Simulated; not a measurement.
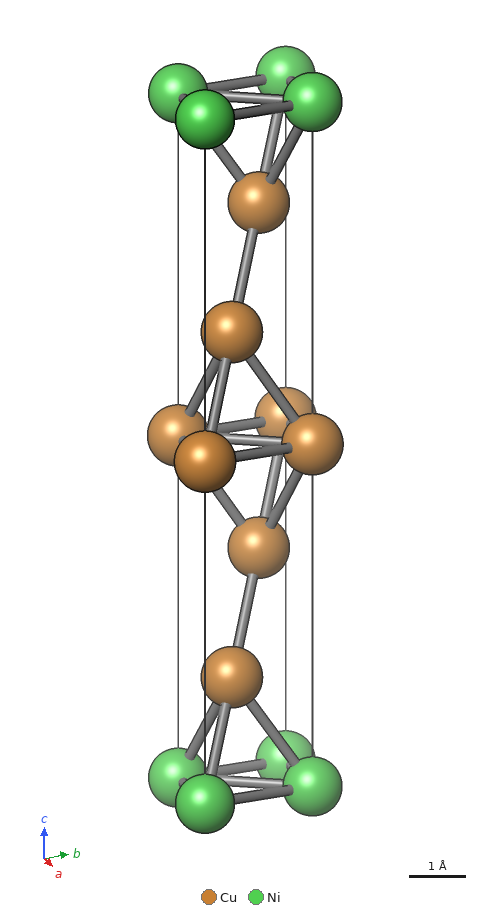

Ball-and-stick representation of a periodic structure, projected slightly off an axis. The wireframe shows the conventional unit cell. Cell: a = 2.55 Å, b = 2.55 Å, c = 12.50 Å, α = 90.00°, β = 90.00°, γ = 120.00°.

Starting structure: a structure type filled with these elements by a generator (whether the compound takes this form wasn't checked). Earlier steps of the study, as a rule a relaxation of our own, may have changed the cell and positions, so they can lie some per cent off the listed ones. It went into a calculation with the program.

### Explain the picture.

The material is Cu₅Ni. The structure has P-3m1 (No. 164) symmetry and a primitive hexagonal lattice. Atoms per cell: 6 (5 Cu, 1 Ni). The neighbours of Ni are six Cu and six Ni in a cuboctahedral arrangement (about 2.5 Å to Cu, 2.5 Å to Ni). Cu takes three kinds of site: 2d with nine Cu and three Ni in a cuboctahedral arrangement (about 2.6 Å to Cu, 2.5 Å to Ni); 2d with twelve Cu in a cuboctahedral arrangement at about 2.5 Å; 1b with twelve Cu in a cuboctahedral arrangement at about 2.5 Å. The bonds build a three-dimensional framework.

Run with DFT r2SCAN, scalar-relativistic, plane waves, PAW and these settings: a basis cut at 500 eV, k-grid 18×18×4, Gaussian smearing of 0.1 eV, no spin polarisation (a spin-restricted run, not always the ground state).

### What does the calculation say: metal or gapped?

No gap: in this calculation bands cross the Fermi level.

### Predict the Bader charges.

Cu 0.00 to +0.03 e; Ni -0.06 e.

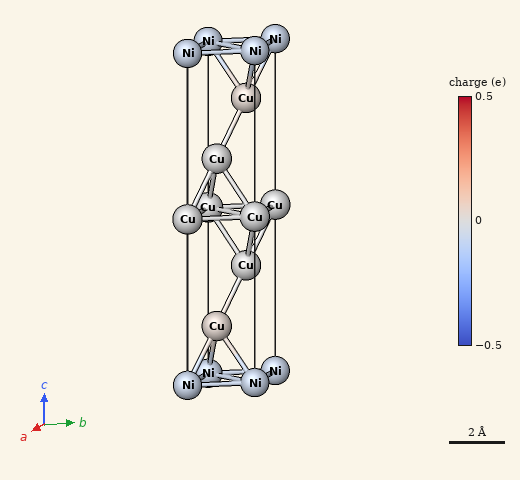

The atoms coloured by those charges. The run's cell of 6 atoms is drawn.

### Do the forces and the stress vanish for this geometry?

No. The largest force is 0.02 eV/Å. The pressure is -6.8 GPa, so the cell would contract.

Run time: the r2SCAN single point behind this (6 atoms in its input) took 53 s of wall time on 4 threads of Intel Xeon Platinum 8488C (Sapphire Rapids), with a peak memory of 1.4 GiB. Launch command: `dft run input.yaml --threads 4 --pin off --max-ram 8192MiB --backend cpu --events-out ev --progress --plain --runs-dir out`. The host was shared, and the program was a development build.
